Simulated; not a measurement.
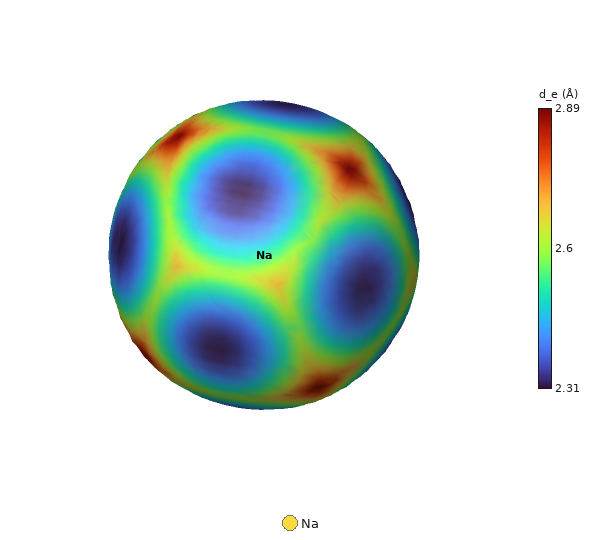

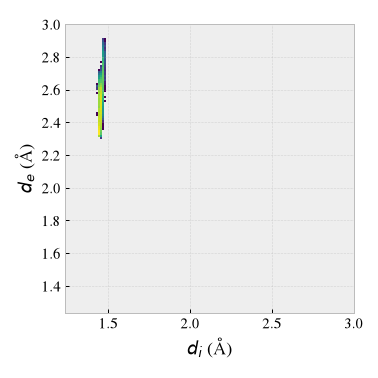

Hirshfeld surface computed for one Na atom in Na (P6_3/mmc, No. 194), coloured by d_e. The second picture is its fingerprint plot, coloured by area on a logarithmic scale (dark little, yellow much).

The surface is where the fragment's share of the procrystal density (the sum of the densities of spherically averaged neutral Hartree-Fock atoms) equals one half. d_i and d_e are the distances from the surface to the nearest nucleus inside and outside.

Source of the atomic positions: the end point of a relaxation with DFT, r2SCAN, plane waves (500 eV) with PAW, scalar-relativistic; the starting structure was generated, so it need not be a known form of this composition.

```
Na
1.0
     3.76404    0.00000    0.00000
    -1.88202    3.25976    0.00000
     0.00000    0.00000    6.14668
Na
2
Direct
  0.33333 0.66667 0.25000
  0.66667 0.33333 0.75000
```

What is the shortest distance from the fragment to an atom outside it?

Answer. Na–Na, 3.76 Å.

How is the surface shared among contacts (nearest atom inside ··· nearest atom outside)?

Answer. Na···Na 100 %. The surface faces 12 neighbours with more than 2 % of its area each: 12 Na.

Give the size and shape of the surface.

Answer. It encloses about 12.8 Å³, has an area of about 27 Å² and a globularity of 0.99 (1 for a sphere).

Where does the fingerprint reach closest to the origin?

Answer. The smallest d_i + d_e is about 3.8 Å, which belongs to the shortest contact, Na···Na at 3.76 Å; d_e runs from 2.31 to 2.89 Å.

The r2SCAN relaxation behind this (2 atoms in its input) took 15 s on one thread of Intel Xeon Platinum 8259CL (Skylake/Cascade Lake). Command: `dft run input.yaml --threads 1 --pin off --max-ram 3584MiB --backend cpu --events-out ev --progress --plain --runs-dir out`. The host was shared, so the time is rough. The program was a development build.
